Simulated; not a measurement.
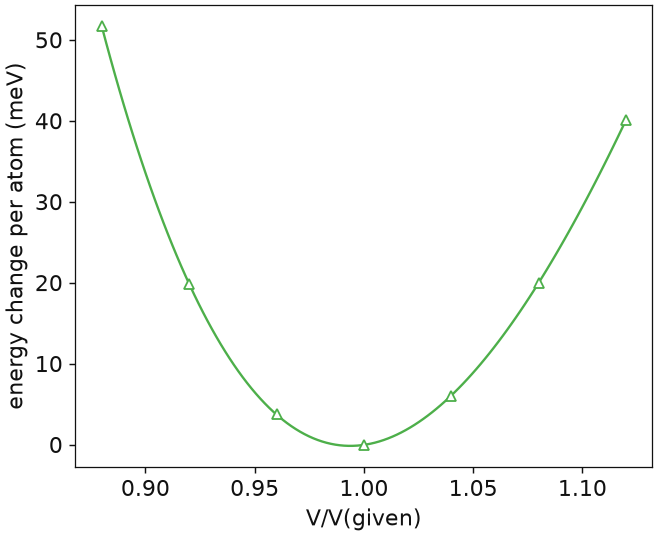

Plotted: energy change per atom against V/V(given).

Calculation: plane-wave DFT, scalar-relativistic PAW made under PBE with cores redone for the functional, no dispersion; the given relaxed cell is scaled uniformly, energy at zero smearing counts from the unscaled cell, pressure at the given Fermi-Dirac smearing is positive in compression. Level: BLYP, no spin polarisation.

For which of these solids was it computed?
A. Si, P6/mmm (No. 191), 16.6 Å³/atom
B. Bi, P6_3/mmc (No. 194), 34.4 Å³/atom
C. Sr, Im-3m (No. 229), 55.6 Å³/atom

Answer. A, Si: energy change per atom from 0.00 meV to 51.74 meV, V0 16.55 Å³/atom, B0 60.8 GPa. The others give: Bi, energy change per atom from 0.00 meV to 78.60 meV, V0 34.35 Å³/atom, B0 40.9 GPa; Sr, energy change per atom from 0.00 meV to 29.89 meV, V0 55.31 Å³/atom, B0 10.5 GPa.

Time and hardware: 21 timed runs behind this (BLYP equation of state) took 0.62 to 5.1 s of wall time each (median 2.3 s), on 2 threads of Arm Neoverse V1 (where recorded). Some hosts were shared, and the program was a development build.
